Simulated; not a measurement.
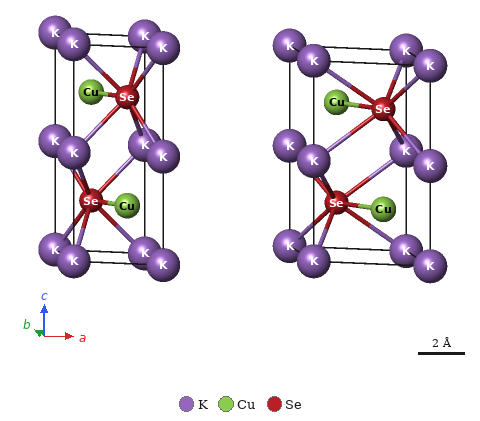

Two geometries of solid KCuSe (a generated structure, set up in P6_3/mmc), drawn at one scale. One is the start of a relaxation, the other its converged end. A ball-and-stick model of the cell of the calculation, reduced to other axes, seen slightly off an axis. Lengths and directions refer to the drawn axes.

Method: DFT, PAW plane waves, r2SCAN. Set-up: plane-wave cutoff 500 eV; k-point mesh 4 × 4 × 2; occupations fermi dirac; smearing width 0.1 eV; no spin polarisation; cell and atoms relaxed; at most 40 steps.

### Which geometry has the lower energy?

The left one is the relaxed one. After 7 accepted moves (8 points after the start) the energy has fallen by 777 meV per atom. All forces vanish by symmetry, so only the cell relaxes. The pressure goes from −6.85 to −0.01 GPa. The SCF was repeated once at an unchanged geometry on a basis and grid sized afresh for the cell, which shifted the energy by 0.5 meV per atom at most. No atom moves by more than 0.005 Å relative to the cell. Cell: a = b 5.420 → 4.162 Å (−23.2 %), c 8.902 → 9.633 Å (+8.2 %). Volume −36.2 %. Among the contacts that change: Cu–Se 3.129 → 2.403 Å, K–Se 3.840 → 3.402 Å. Among the angles between lasting bonds that change: Se–K–Se 90.2° → 104.6°, Se–K–Se 89.8° → 75.4°. The space group stays P6_3/mmc (No. 194).

The run behind this (6 atoms in its input) took 55 s on one thread of AMD EPYC 9R45 (Zen 5), with a peak memory of 1.1 GiB. Command: `dft run input.yaml --threads 1 --pin off --max-ram 2560MiB --backend cpu --events-out ev --progress --plain --runs-dir out`. The host was shared, so the time is rough. The program was a development build.
